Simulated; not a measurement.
Take the following structure.

```
Gd B
1.0
     3.37422   -0.03331    0.02655
    -1.71596    2.92101   -0.03213
     0.03184   -0.02611    3.99642
Gd B
1 2
Direct
  0.00000 0.00000 0.00050
  0.33408 0.66119 0.50207
  0.65481 0.33386 0.49743
```

Summarise the structure in words.

Answer. The material is GdB2. All rotations and mirrors are lost; the group is P1. It is a distorted form of a primitive hexagonal structure, space group P6/mmm (No. 191) within 0.25 Å: AlB₂ type. Content of the cell: 1 Gd, 2 B (Z = 1).

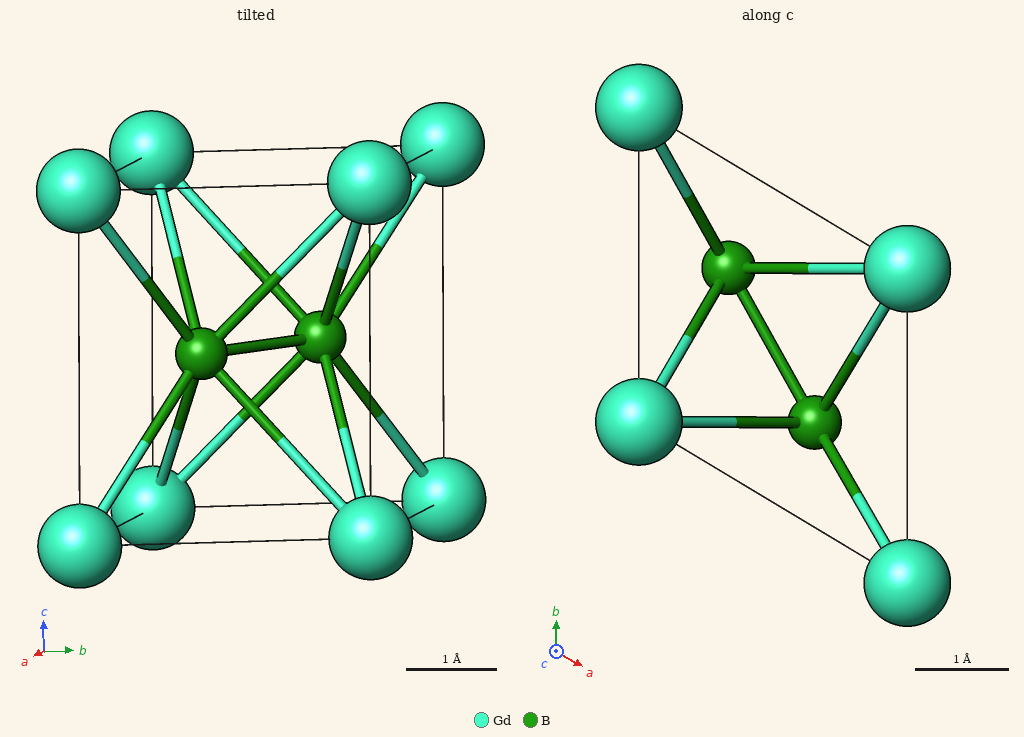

Ball-and-stick model, viewed slightly off an axis and along the c axis. The wireframe shows the unit cell.

It goes back to a structure type known for this compound. The cell was then strained or its atoms displaced on purpose. A calculation with the program used it as input.

At this level of theory the cell isn't at rest (stretched, at -7 GPa), so its distances can differ from those at equilibrium, the more so the softer the solid.

The PBE single point behind this (3 atoms in its input) took 85 s of wall time on 2 threads of Intel Xeon Platinum 8259CL (Skylake/Cascade Lake), with a peak memory of 1.3 GiB. The host was shared, so the time is rough. The program was a development build.
